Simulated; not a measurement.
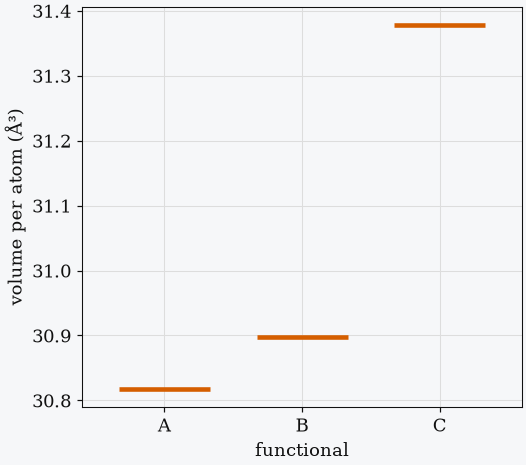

Plotted: volume per atom by functional for SrCl₂. The labels are replaced by letters. In alphabetical order the cases are: PBE-D3(BJ); PBE-D4; r2SCAN+rVV10.

Method: relaxed lattice of one prototype by several density functionals, zero stress, symmetry kept, spin-unpolarised plane waves.

| setting | value |
| --- | --- |
| prototype | 3R (MoS2) bulk |
| atoms in cell | 3 |
| periodic directions | 3 |

> Which letter stands for which functional?

A: r2SCAN+rVV10 (30.8 Å³); B: PBE-D3(BJ) (30.9 Å³); C: PBE-D4 (31.4 Å³).

Cost: 3 timed runs behind this took 16 to 61 s of wall time each, on 2 threads of Arm Neoverse V1 or Intel Xeon Platinum 8488C (Sapphire Rapids). Shared hosts; development build.
